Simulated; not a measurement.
**4-layer honeycomb SiC (AA') in a perpendicular field**

Aim: how the 4-layer honeycomb SiC (AA') screens a field along its normal, and what the field does to its bands. A positive field points along +c.

Program: an electronic-structure code. Level of theory: plane-wave DFT, PBE-D3(BJ), built-in PAW. Results are calculated unless marked as measured.

## (1) Set-up

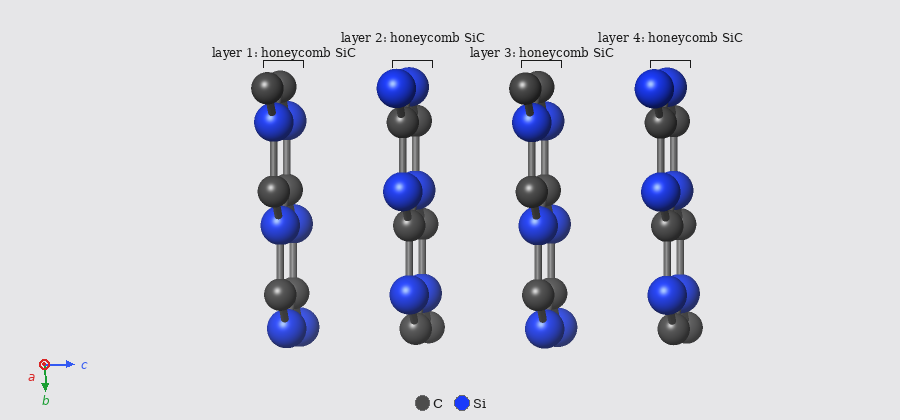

Start, viewed from the side, with the c axis across the page; carbon dark grey, silicon blue. 2×3×1 cells are drawn.

The cell holds 8 atoms: 4 C and 4 Si. Cell: a = 3.100 Å, b = 3.100 Å, c = 51.050 Å, α = 90.0°, β = 90.0°, γ = 120.0°. Regions: layer 1: honeycomb SiC, 2 atoms (1 C and 1 Si); layer 2: honeycomb SiC, 2 atoms (1 C and 1 Si); layer 3: honeycomb SiC, 2 atoms (1 C and 1 Si); layer 4: honeycomb SiC, 2 atoms (1 C and 1 Si). Vacuum lies along c.

Structure file:

```cif
data_structure
_symmetry_space_group_name_H-M 'P 1'
_symmetry_Int_Tables_number 1
_cell_length_a 3.1000
_cell_length_b 3.1000
_cell_length_c 51.0500
_cell_angle_alpha 90.000
_cell_angle_beta 90.000
_cell_angle_gamma 120.000
_cell_volume 424.86
loop_
_atom_site_label
_atom_site_type_symbol
_atom_site_fract_x
_atom_site_fract_y
_atom_site_fract_z
_atom_site_occupancy
C1 C 0.66667 0.33333 0.40157 1
Si2 Si 0.33333 0.66667 0.40157 1
C3 C 0.33333 0.66667 0.46719 1
Si4 Si 0.66667 0.33333 0.46719 1
C5 C 0.66667 0.33333 0.53281 1
Si6 Si 0.33333 0.66667 0.53281 1
C7 C 0.33333 0.66667 0.59843 1
Si8 Si 0.66667 0.33333 0.59843 1
```

## (2) Relaxing the slab

The starting cell is a guess, so the in-plane lattice and the atoms are relaxed first, with the slab cut off from its images along the normal.

input.yaml

```yaml
crystal:
  lattice:
    - [3.1, 0.0, 0.0]
    - [-1.55, 2.6846787517, 0.0]
    - [0.0, 0.0, 51.0499999985]
  atoms:
    - { symbol: C, position: [0.6666666667, 0.3333333333, 0.4015670911] }
    - { symbol: Si, position: [0.3333333333, 0.6666666667, 0.4015670911] }
    - { symbol: C, position: [0.3333333333, 0.6666666667, 0.4671890304] }
    - { symbol: Si, position: [0.6666666667, 0.3333333333, 0.4671890304] }
    - { symbol: C, position: [0.6666666667, 0.3333333333, 0.5328109696] }
    - { symbol: Si, position: [0.3333333333, 0.6666666667, 0.5328109696] }
    - { symbol: C, position: [0.3333333333, 0.6666666667, 0.5984329089] }
    - { symbol: Si, position: [0.6666666667, 0.3333333333, 0.5984329089] }
  periodic: [true, true, false]
kpoints:
  mp_grid: { grid: [12, 12, 1] }
hamiltonian:
  xc: pbe
  dispersion: d3bj
scf:
  occupations: { method: fermi_dirac, width: 0.05 }
  convergence: { dr2_threshold: 1.0e-09 }
relax:
  f_tol: 0.004
  max_steps: 90
  cell: {}
output:
  write_potential: true
  write_density: true
  volumetric_format: npy
```

Launch:

```sh
$ dft run input.yaml --threads 2 --pin off --max-ram 3072MiB --backend cpu --events-out ev --progress --plain --runs-dir out
```

Numbers of over 12 decimals in the logs are rounded to 6 here.

The log of the run:

```text
Warning: relax.cell: scf.convergence.dr2_threshold = 1e-9 eV is looser than the 1.9900373757e-10 eV advised for a relaxation that steers and ends on the stress (1e-10 eV for each atom of the cell: 8, times the square of relax.cell.stress_2d_tol = 0.05 N/m over 20.0 Å (the atoms' height at the walk's start and 5 Å past either face), 2.494e-2 GPa, over a crystal's default 0.05). What an SCF threshold leaves in a stress goes as its square root, and in the free energy as the threshold itself, and one threshold admits the most on a small cell: [figures from the program's tests cut] Set scf.convergence.dr2_threshold to 1.9900373757e-10 eV or tighter. [rest of the remark cut]
Engine: dft, aarch64-unknown-linux-gnu
Pseudopotentials: kind: paw
Pseudopotential: C, paw, valence charge 4, recommended cutoff 420 eV (normal), C.paw
Pseudopotential: Si, paw, valence charge 4, recommended cutoff 420 eV (normal), Si.paw
Functional definition: PBE
  parameter kappa = 0.804
  parameter beta = 0.066725
  exchange = pbe_x(kappa = kappa, mu = beta*pi^2/3)
  correlation = pbe_c(beta = beta)
Crystal: 8 atoms, lattice volume = 424.864 Å³
Basis set: ecut = 420 eV, 8259 PW (Γ), exchange–correlation on 48×48×720 points (8 copies of the dense FFT grid, shifted against one another)
Bands: 24, of which v1, the nominal top of the filled ones, is band 16 counted from 1 (15 counted from 0)
Symmetry: 12 space group operations
Space group: P-3m1 (ITA 164), of the structure as read, at distance tolerance 7.5e-5 Å
k-points: 19 of 144
Non-local potential: C, projectors of the file, l = 0: 2, l = 1: 2, l = 2: 1
Non-local potential: Si, projectors of the file, l = 0: 2, l = 1: 2, l = 2: 2
PAW form: soft (Blöchl's): semilocal exchange-correlation on the pseudo side does not see the compensation charge
PAW one-centre angular grid: C, 110 points (default); XC on 64 Gauss nodes
PAW one-centre angular grid: Si, 110 points (default); XC on 64 Gauss nodes
Initial density: superposition of atomic densities (neutral atoms: chi_scale 0, normalization atom), corrected by the library's trained network
Initial wavefunctions: pseudopotential atomic-orbital guess
Functional: x = pbe(κ = 0.804, μ = 0.219515), c = pbe(β = 0.066725)
SCF iter   1: F=—  HF=-3546.429008 eV  |F-HF|=—  |Δ(HF+E_count)|=         —  Δρ=1.59e-3  dr2=1.84e-2  ethr=1.77e-3  ⟨swp⟩=15.1  Hψ=4572  notcnv=0  defer=3
preconditioner: auto → Resta (q_TF=auto, 1.773 Å⁻¹)  ε∞=2.0  [insulator: Δε(μ)=2.164 eV  Ē_g=10.325 eV  σ=0.050 eV  W_gap=1.00  n_scr=28 (ndim 8)  ℏωp=10.2 eV  f_vac=0.713  D(μ)=0.00/eV (n_scr^D=0)  ε∞_Penn≈2.0  vacuum switching on, ρ_ref=7.7e-3 e/Å³]
SCF iter   2: F=—  HF=-3546.428356 eV  |F-HF|=—  |Δ(HF+E_count)|=   6.51e-4  Δρ=7.62e-4  dr2=3.44e-3  ethr=5.74e-5  ⟨swp⟩=3.5  Hψ=1199  notcnv=0  defer=45
SCF iter   3: F=—  HF=-3546.428665 eV  |F-HF|=—  |Δ(HF+E_count)|=   3.08e-4  Δρ=3.49e-4  dr2=9.56e-4  ethr=1.07e-5  ⟨swp⟩=3.3  Hψ=880  notcnv=0  defer=45
SCF iter   4: F=—  HF=-3546.428880 eV  |F-HF|=—  |Δ(HF+E_count)|=   2.15e-4  Δρ=9.99e-5  dr2=1.69e-4  ethr=2.99e-6  ⟨swp⟩=3.3  Hψ=812  notcnv=0  defer=45
SCF iter   5: F=—  HF=-3546.428863 eV  |F-HF|=—  |Δ(HF+E_count)|=   1.67e-5  Δρ=3.35e-5  dr2=3.44e-6  ethr=5.30e-7  ⟨swp⟩=2.8  Hψ=781  notcnv=0  defer=45
SCF iter   6: F=—  HF=-3546.428843 eV  |F-HF|=—  |Δ(HF+E_count)|=   2.03e-5  Δρ=6.96e-6  dr2=4.57e-7  ethr=1.07e-8  ⟨swp⟩=3.4  Hψ=987  notcnv=0  defer=45
SCF iter   7: F=—  HF=-3546.428843 eV  |F-HF|=—  |Δ(HF+E_count)|=   2.54e-8  Δρ=2.66e-6  dr2=2.73e-8  ethr=1.43e-9  ⟨swp⟩=2.9  Hψ=791  notcnv=0  defer=45
SCF iter   8: F=—  HF=-3546.428843 eV  |F-HF|=—  |Δ(HF+E_count)|=   5.88e-9  Δρ=8.52e-7  dr2=1.69e-9  ethr=8.52e-11  ⟨swp⟩=2.8  Hψ=845  notcnv=0  defer=45
SCF iter   9: F=-3546.428843 eV  HF=-3546.428843 eV  |F-HF|=3.27e-10  |Δ(HF+E_count)|=   1.79e-9  Δρ=3.19e-7  dr2=6.11e-10  ethr=3.13e-12  ⟨swp⟩=11.1  Hψ=3365  notcnv=0
SCF 1 converged in 9 iterations: F = -3546.428843 eV  dr2 = 6.11e-10
  greatest PAW one-centre occupation: 0.652 electrons in one spin orbital (limit 2), on the C atom at site 4 (counted from 0), in its partial waves of l = 0
relax step   1: F+E_penalty+E_count = -3546.42884272 eV  Δ(F+E_penalty+E_count) = +0.000e0 eV  max|allowed force component| = 2.454e-1 eV/Å  Δτ_max = 0.0000 Å  P = -2.909 N/m  Ω = 424.864 Å³  fix = [c, alpha, beta]  reactions: c -0.000 N/m  (9 SCF iters, accepted)
Crystal: 8 atoms, lattice volume = 423.529 Å³
Basis set: ecut = 420 eV, 8235 PW (Γ), exchange–correlation on 48×48×720 points (8 copies of the dense FFT grid, shifted against one another)
Initial density: handed on by an earlier stage of this run
Initial wavefunctions: those handed on with the density
iter 1 solved again at ethr=1.78e-3 eV; its pass at ethr=3.10e-3 eV (dr2=5.71e-1 eV) is discarded
SCF iter   1: F=—  HF=-3546.659178 eV  |F-HF|=—  |Δ(HF+E_count)|=         —  Δρ=1.05e-2  dr2=5.85e-1  ethr=1.78e-3  ⟨swp⟩=1.7  Hψ=4106  notcnv=0
preconditioner: auto → Resta (q_TF=auto, 1.774 Å⁻¹)  ε∞=2.0  [insulator: Δε(μ)=2.103 eV  Ē_g=10.429 eV  σ=0.050 eV  W_gap=1.00  n_scr=28 (ndim 8)  ℏωp=10.2 eV  f_vac=0.725  D(μ)=0.00/eV (n_scr^D=0)  ε∞_Penn≈2.0  vacuum switching on, ρ_ref=7.9e-3 e/Å³]
SCF iter   2: F=—  HF=-3546.510847 eV  |F-HF|=—  |Δ(HF+E_count)|=   1.48e-1  Δρ=3.90e-3  dr2=9.15e-2  ethr=1.78e-3  ⟨swp⟩=3.7  Hψ=1223  notcnv=0  defer=11
SCF iter   3: F=—  HF=-3546.501888 eV  |F-HF|=—  |Δ(HF+E_count)|=   8.96e-3  Δρ=1.96e-3  dr2=2.11e-2  ethr=2.86e-4  ⟨swp⟩=3.7  Hψ=1019  notcnv=0  defer=24
SCF iter   4: F=—  HF=-3546.502129 eV  |F-HF|=—  |Δ(HF+E_count)|=   2.42e-4  Δρ=7.72e-4  dr2=5.05e-3  ethr=6.59e-5  ⟨swp⟩=3.1  Hψ=1070  notcnv=0  defer=37
SCF iter   5: F=—  HF=-3546.501864 eV  |F-HF|=—  |Δ(HF+E_count)|=   2.66e-4  Δρ=2.78e-4  dr2=2.61e-4  ethr=1.58e-5  ⟨swp⟩=3.4  Hψ=809  notcnv=0  defer=37
SCF iter   6: F=—  HF=-3546.501997 eV  |F-HF|=—  |Δ(HF+E_count)|=   1.34e-4  Δρ=4.76e-5  dr2=9.28e-6  ethr=8.15e-7  ⟨swp⟩=3.0  Hψ=838  notcnv=0  defer=37
SCF iter   7: F=—  HF=-3546.501971 eV  |F-HF|=—  |Δ(HF+E_count)|=   2.61e-5  Δρ=1.38e-5  dr2=1.70e-6  ethr=2.90e-8  ⟨swp⟩=3.2  Hψ=914  notcnv=0  defer=37
SCF iter   8: F=—  HF=-3546.501981 eV  |F-HF|=—  |Δ(HF+E_count)|=   9.28e-6  Δρ=2.71e-6  dr2=4.69e-8  ethr=5.31e-9  ⟨swp⟩=2.9  Hψ=809  notcnv=0  defer=39
SCF iter   9: F=—  HF=-3546.501981 eV  |F-HF|=—  |Δ(HF+E_count)|=   2.64e-8  Δρ=5.15e-7  dr2=1.82e-9  ethr=1.47e-10  ⟨swp⟩=3.3  Hψ=928  notcnv=0  defer=39
SCF iter  10: F=-3546.501981 eV  HF=-3546.501981 eV  |F-HF|=4.55e-13  |Δ(HF+E_count)|=  6.76e-10  Δρ=9.58e-8  dr2=4.61e-11  ethr=3.13e-12  ⟨swp⟩=11.5  Hψ=3376  notcnv=0
[...]
relax step  15: F+E_penalty+E_count = -3546.97091556 eV  Δ(F+E_penalty+E_count) = -5.031e-5 eV  max|allowed force component| = 1.246e-3 eV/Å  Δτ_max = 0.0023 Å  P = -0.016 N/m  Ω = 438.622 Å³  energy of the carried Pulay correction = -4.434e-3 eV  fix = [c, alpha, beta]  reactions: c -0.000 N/m  (7 SCF iters, accepted)
relax step  16: F+E_penalty+E_count = -3546.97643770 eV  Δ(F+E_penalty+E_count) = -5.522e-3 eV  max|allowed force component| = 9.434e-4 eV/Å  Δτ_max = 0.0000 Å  P = +0.116 N/m  Ω = 438.622 Å³  fix = [c, alpha, beta]  reactions: c +0.000 N/m  stress off target by 1.16e-1 N/m on what of the cell is left free  SCF on the basis re-selected at this cell (its energy is not comparable with the rows above)  (6 SCF iters)
relax step  17: F+E_penalty+E_count = -3546.97637536 eV  Δ(F+E_penalty+E_count) = +6.233e-5 eV  max|allowed force component| = 8.670e-4 eV/Å  Δτ_max = 0.0013 Å  P = -0.033 N/m  Ω = 438.853 Å³  energy of the carried Pulay correction = -7.532e-5 eV  fix = [c, alpha, beta]  reactions: c -0.000 N/m  (8 SCF iters, accepted)
iter 1 solved again at ethr=2.09e-7 eV; its pass at ethr=3.10e-3 eV (dr2=6.68e-5 eV) is discarded
SCF iter   1: F=—  HF=-3546.976576 eV  |F-HF|=—  |Δ(HF+E_count)|=         —  Δρ=2.49e-6  dr2=1.44e-8  ethr=2.09e-7  ⟨swp⟩=6.8  Hψ=7339  notcnv=0
eigensolver tolerance schedule: the retry pair's looser diagonalisation over-reported the residual by 4632.77 of it (diagonalisation noise at 0.45 of the residual, at the tolerance the schedule requests for it); recorded, not acted on — ethr = c·dr2/N_el stays at c = 1.0e-1
preconditioner: auto → Resta (q_TF=auto, 1.763 Å⁻¹)  ε∞=1.8  [insulator: Δε(μ)=1.168 eV  Ē_g=11.302 eV  σ=0.050 eV  W_gap=1.00  n_scr=28 (ndim 8)  ℏωp=10.0 eV  f_vac=0.774  D(μ)=0.00/eV (n_scr^D=0)  ε∞_Penn≈1.8  vacuum switching on, ρ_ref=9.3e-3 e/Å³]
SCF iter   2: F=—  HF=-3546.976474 eV  |F-HF|=—  |Δ(HF+E_count)|=   1.01e-4  Δρ=1.26e-6  dr2=8.63e-9  ethr=4.50e-11  ⟨swp⟩=6.2  Hψ=1825  notcnv=0
SCF iter   3: F=—  HF=-3546.976475 eV  |F-HF|=—  |Δ(HF+E_count)|=   2.78e-7  Δρ=8.38e-7  dr2=1.56e-9  ethr=2.70e-11  ⟨swp⟩=2.7  Hψ=658  notcnv=0
iter 4 met the thresholds in force, and the SCF goes on: an eigenvalue changes by 6.40 meV, over its tolerance of 1.10 meV (output.eigenvalues, Limitations)
SCF iter   4: F=-3546.976475 eV  HF=-3546.976475 eV  |F-HF|=3.98e-7  |Δ(HF+E_count)|=   5.13e-7  Δρ=4.90e-7  dr2=7.99e-10  ethr=3.13e-12  ⟨swp⟩=21.9  Hψ=4752  notcnv=0
iter 5 met the thresholds in force, and the SCF goes on: an eigenvalue changes by 4.31 meV, over its tolerance of 1.04 meV (output.eigenvalues, Limitations)
SCF iter   5: F=-3546.976475 eV  HF=-3546.976475 eV  |F-HF|=7.77e-8  |Δ(HF+E_count)|=   3.21e-7  Δρ=1.26e-7  dr2=5.00e-11  ethr=2.50e-12  ⟨swp⟩=12.3  Hψ=3685  notcnv=0
Mixer restart at iter 5: flushing history
SCF iter   6: F=-3546.976475 eV  HF=-3546.976475 eV  |F-HF|=1.00e-9  |Δ(HF+E_count)|=   7.79e-8  Δρ=1.52e-7  dr2=1.01e-9  ethr=1.00e-12  ⟨swp⟩=2.8  Hψ=690  notcnv=0  κ⁻¹=1.0e0(r=1)
SCF iter   7: F=-3546.976475 eV  HF=-3546.976475 eV  |F-HF|=7.37e-11  |Δ(HF+E_count)|=  1.75e-10  Δρ=1.74e-8  dr2=7.10e-12  ethr=1.00e-12  ⟨swp⟩=11.8  Hψ=3626  notcnv=0
SCF 18 converged in 7 iterations: F = -3546.976475 eV  dr2 = 7.10e-12
relax step  18: F+E_penalty+E_count = -3546.97647548 eV  Δ(F+E_penalty+E_count) = -1.001e-4 eV  max|allowed force component| = 8.616e-4 eV/Å  Δτ_max = 0.0000 Å  P = -0.032 N/m  Ω = 438.853 Å³  fix = [c, alpha, beta]  reactions: c -0.000 N/m  stress off target by 3.18e-2 N/m on what of the cell is left free  SCF on the basis re-selected at this cell (its energy is not comparable with the rows above)  (7 SCF iters)
basis re-selected at this cell: Δ(F+E_penalty+E_count) = -1.001e-4 eV, ΔP = +0.001 N/m vs the last step (what re-selecting the basis moved, of the pressure what is left beyond the Pulay correction that the steps carried, after the strain that the cell walked since its last selection, with what the two solves' SCF thresholds leave and, on support functions, any second-order correction that the steps lacked; it is no m [...]
WARN: The output density's exchange-correlation potential varies sharply where the density is thin. Do not read a vacuum level from v_tot or v_xc, or from such a field of the output density. On a cell that repeats whose density bears no net charge and no dipole along the vacuum's axis use v_es (v_loc + v_h of the components); under efield.dipole_correction with no amplitude use v_es + v_field, which holds any externa [...]
SCF converged after 7 iterations
an eigenvalue changed by more than its tolerance at an iteration that met the thresholds in force, so the SCF went on 2 times, its first undamped step at iteration 5: the last check found none over its tolerance
Free energy (F): -3546.976475 eV
Harris-Foulkes:  -3546.976475 eV  (|F-HF|=7.37e-11)
Internal energy: -3546.976474 eV  (E = F + TS)
E sigma→0 (E₀):  -3546.976475 eV
Entropy (-TS):   -0.000001 eV (-0.000 meV/atom)
Fermi energy:    -4.293443 eV
--- Per-component energies (eV) ---
  E_band       = -370.913710
  E_kinetic    = 542.461154
  E_local      = -104217.666925  (includes V_loc(G=0)·N_el)
  E_nonlocal   = 206.484350
  E_hartree    = 51784.994221
  E_xc         = -420.739865
  E_vxc        = -435.672861  (∫ρ·V_xc dr)
  E_paw        = -2447.939962  (= ΣΔE_a)
  E_vpaw       = -36.507716  (= ΣTr[D̂ρ^β])
  E_aug_tail   = 0.000053  (compensation charges beyond the density's cutoff)
  E_ewald      = 51007.348456
  E_disp       = -1.917956  (pairwise vdW)
  E_smearing   = -0.000001  (= −TS)
  E_closure    = 0.000000  (closes the sum)
  Σ components = -3546.976475   (vs F -3546.976475, Δ=0.00e0)
--- Forces (eV/Å), atoms counted from 1 ---
  atom   1  C      0.00000000     0.00000000     0.00025345
  atom   2  Si    -0.00000000    -0.00000000     0.00051992
  atom   3  C      0.00000000    -0.00000000    -0.00032477
  atom   4  Si     0.00000000     0.00000000    -0.00086158
  atom   5  C      0.00000000     0.00000000     0.00032477
  atom   6  Si     0.00000000    -0.00000000     0.00086158
  atom   7  C      0.00000000    -0.00000000    -0.00025345
  atom   8  Si     0.00000000     0.00000000    -0.00051992
  max |Σ_I F_I| component: 4.63e-17 eV/Å
--- 2D stress c σ (N/m, compression-positive) ---
       -0.031792       0.000000       0.000000
        0.000000      -0.031792      -0.000000
        0.000000      -0.000000      -0.000000
  P = ½ c Tr σ = -0.0318 N/m
--- Band table (eV; the first three rows and the last of 19) ---
  k-point 0: bands = [... 12 lower, -6.7029, -6.5568, -6.5568, -5.3079, -1.6628, -1.2184, -0.7420, -0.4925, ... 4 higher]
  k-point 1: bands = [... 12 lower, -6.8021, -6.7939, -6.6319, -5.1095, -1.3753, -1.0296, -0.5755, -0.4249, ... 4 higher]
  k-point 2: bands = [... 12 lower, -7.0697, -6.8522, -6.4385, -4.9343, -1.5857, -1.1997, -0.6551, -0.4303, ... 4 higher]
  k-point 18: bands = [... 12 lower, -7.8282, -7.8282, -6.3456, -6.3456, -1.1315, -0.9595, -0.9595, 0.2471, ... 4 higher]
  the weakly bound empty levels are not read free of the cell's end (no_gap_told)
--- Relaxed structure (16 steps of the walk, 15 accepted, 2 SCFs on fresh bases) ---
  F+E_penalty+E_count = -3546.97647548 eV   max|allowed force component| = 8.616e-4 eV/Å   (the final SCF, on the basis selected at the relaxed cell)
  cell:  # Å, volume = 438.8529 Å³
    - [3.150622, 0, 0]
    - [-1.575311, 2.728519, 0]
    - [0, 0, 51.0499999985]
  atoms:
    - { symbol: C, position: [0.666667, 0.333333, 0.429391] }
    - { symbol: Si, position: [0.333333, 0.666667, 0.432279] }
    - { symbol: C, position: [0.333333, 0.666667, 0.474615] }
    - { symbol: Si, position: [0.666667, 0.333333, 0.472663] }
    - { symbol: C, position: [0.666667, 0.333333, 0.525385] }
    - { symbol: Si, position: [0.333333, 0.666667, 0.527337] }
    - { symbol: C, position: [0.333333, 0.666667, 0.570609] }
    - { symbol: Si, position: [0.666667, 0.333333, 0.567721] }
```

Run time: 4.9 min. Hardware: 2 threads of Arm Neoverse N1, shared host; peak memory 0.74 GiB; 9.8 min of CPU time.

The steps of the relaxation:

| step | energy less that of the first step (eV) | largest force component (eV/Å) | volume (Å³) |
| --- | --- | --- | --- |
| 1 | 0.0000 | 0.2454 | 424.86 |
| 2 | -0.0731 | 0.1402 | 423.53 |
| 3 | -0.1529 | 0.1332 | 422.64 |
| 4 | -0.2372 | 0.1496 | 423.51 |
| 5 | -0.3285 | 0.1140 | 424.30 |
| 6 | -0.4137 | 0.1176 | 425.38 |
| 7 | -0.4708 | 0.1146 | 428.00 |
| 8 | -0.4793 | 0.1713 | 431.80 |
| 9 | -0.5075 | 0.1909 | 432.36 |
| 10 | -0.4791 | 0.5488 | 437.59 |
| 11 | -0.5318 | 0.1395 | 436.69 |
| 12 | -0.5384 | 0.1081 | 439.23 |
| 13 | -0.5415 | 0.0497 | 438.88 |
| 14 | -0.5420 | 0.0293 | 438.48 |
| 15 | -0.5421 | 0.0012 | 438.62 |
| 16* | -0.5476 | 0.0009 | 438.62 |
| 17 | -0.5475 | 0.0009 | 438.85 |
| 18* | -0.5476 | 0.0009 | 438.85 |

Relaxation steps marked * repeat the geometry before them on a plane-wave basis chosen anew for their cell, so energy and pressure can jump there. Relaxation step 10 was tried and not accepted.

The run keeps the 12 symmetry operations that it works with, so distortions that break them were not tested.

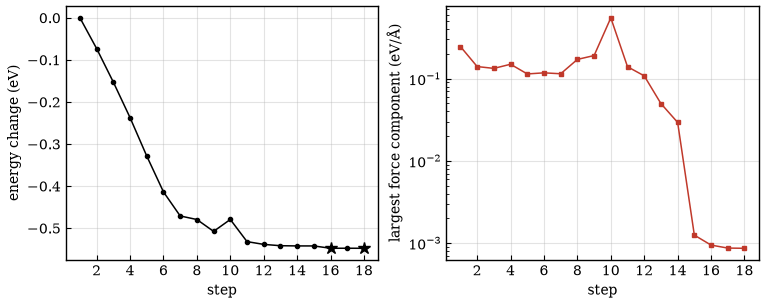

Energy and largest force along the relaxation. Stars mark steps on a basis chosen anew.

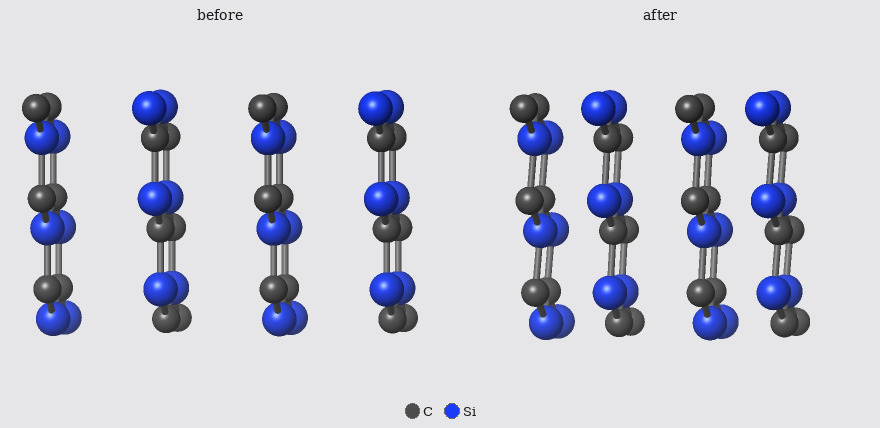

The structure before and after the relaxation, drawn at the same scale.

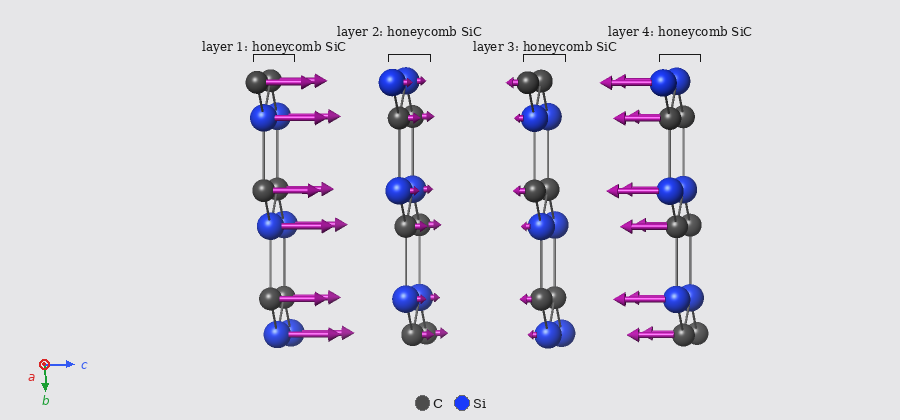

Displacements in the relaxation, scaled, measured against the changing cell; the longest in the cell stands for 1.57 Å. 2×3×1 cells are drawn.

| cell as run | before | after | change |
| --- | --- | --- | --- |
| a (Å) | 3.100 | 3.151 | +1.6 % |
| b (Å) | 3.100 | 3.151 | +1.6 % |

The atoms that moved most (Å, along periodic axes as changes of fractional coordinates times the final cell, across vacuum about the mean position):

| atom | dx | dy | dz | length |
| --- | --- | --- | --- | --- |
| Si2 | 0.000 | 0.000 | 1.568 | 1.568 |
| Si8 | 0.000 | 0.000 | -1.568 | 1.568 |
| C1 | 0.000 | 0.000 | 1.420 | 1.420 |
| C7 | 0.000 | 0.000 | -1.420 | 1.420 |
| C5 | 0.000 | 0.000 | -0.379 | 0.379 |
| C3 | 0.000 | 0.000 | 0.379 | 0.379 |
| Si6 | 0.000 | 0.000 | -0.279 | 0.279 |
| Si4 | 0.000 | 0.000 | 0.279 | 0.279 |

The lattice constant a goes from 3.100 to 3.151 Å.

(Part 1 of 3 ends here.)

[Logs are printed without paths, hosts, clocks, repeated set-up lines and the standing remarks that a program may print on its own settings, such as how far it seeks lower states.]

[Hosts, paths, dates, database ids (printed as entryN), source tags and the programs' standing remarks are cut or masked in the printed files.]

[Maps of the electrostatic potential energy from the program leave out the sawtooth potential of an applied field or a dipole correction, so their vacuum need not be flat; planar profiles and work functions include it.]
